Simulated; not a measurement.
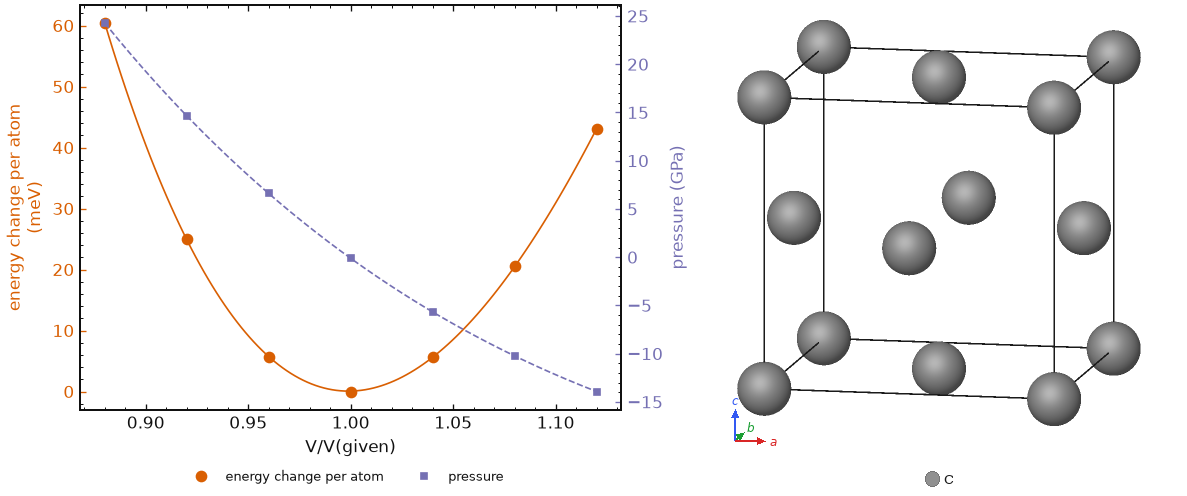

How it was computed, with an electronic-structure code: plane-wave DFT, scalar-relativistic PAW made under PBE with cores redone for the functional, no dispersion; the given relaxed cell is scaled uniformly, energy at zero smearing counts from the unscaled cell, pressure at the given Fermi-Dirac smearing is positive in compression. Level: PBE, no spin polarisation.

- wave cutoff: 420 eV
- smearing width: 0.1 eV
- k mesh: 20×20×20

Cell as given: a = 2.180 Å, b = 2.180 Å, c = 2.180 Å, α = 60.00°, β = 60.00°, γ = 60.00°; 1 atom.

**Figure.** Energy change per atom and pressure against V/V(given) for C, space group Fm-3m (No. 225). The conventional cell is drawn beside the plot.

V(given) is 7.32 Å³/atom.

A third-order Birch–Murnaghan fit gives V0 = 7.31 Å³/atom, B0 = 153 GPa and B′ = 3.7. The energy change per atom is 60.39 meV at V/V(given) 0.88 and 43.06 meV at 1.12; the lowest computed point is at V/V(given) 1.00 (0.00 meV), in a single well. The pressure falls from 24.27 GPa at V/V(given) 0.88 to −13.93 GPa at 1.12, and changes sign near 1.00.

Time and hardware: 7 timed runs behind this (PBE equation of state) took 1.3 to 2.2 s of wall time each (median 1.6 s), on one thread (processor not recorded). The program was a development build.
